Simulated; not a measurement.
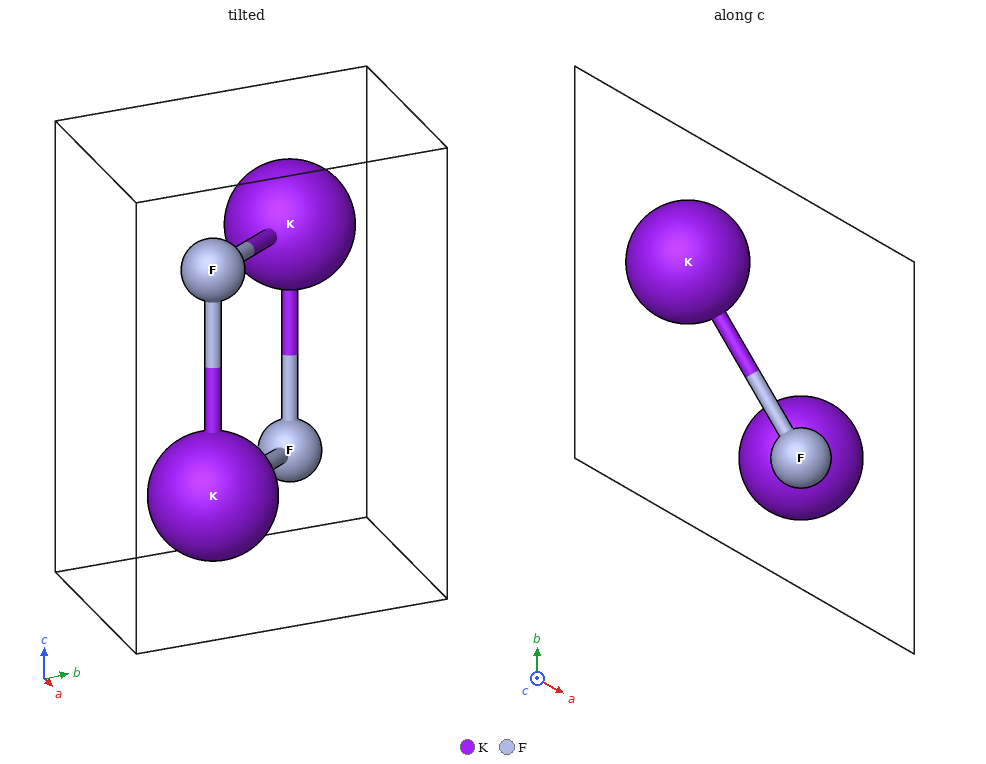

An orthographic ball-and-stick view of the structure, slightly off an axis and along the c axis. The wireframe shows the conventional unit cell.

KF, space group P6_3/mmc (No. 194), a = 4.675 Å, b = 4.675 Å, c = 5.201 Å, α = 90.00°, β = 90.00°, γ = 120.00°. Starting structure: a structure type filled with these elements by a generator (whether the compound takes this form wasn't checked). The cell was then strained or its atoms displaced on purpose. An electronic-structure calculation with the program was run on it.

This one geometry was computed with an electronic-structure code (DFT, plane waves, PAW) at three levels of theory: PBE, r2SCAN and HSE06. It was relaxed with r2SCAN and then strained.

> How does the band gap change with the level of theory?

PBE: a gap of 5.11 eV, direct; r2SCAN: a gap of 5.71 eV, direct; HSE06: a gap of 6.98 eV, direct.

> Collect the results in a table.

| level | cutoff (eV) | k-mesh of the run's cell | gap (eV) | pressure (GPa) |
| --- | --- | --- | --- | --- |
| PBE | 420 | 6×6×6 | 5.11 | -0.1 |
| r2SCAN | 500 | 6×6×6 | 5.71 | -1.3 |
| HSE06 | 420 | 6×6×4 | 6.98 | -0.7 |

Gaps are taken on the k-mesh, the band path or extra points of each run.

Wall-clock times with 4 atoms in the input: PBE single point, 2.1 s; r2SCAN single point, 5.3 s; HSE06 single point, 96 s. They ran on 4 threads of Arm Neoverse N1. The times give a sense of scale, and aren't a controlled comparison. The hosts were shared, so the times are rough. The program was a development build.
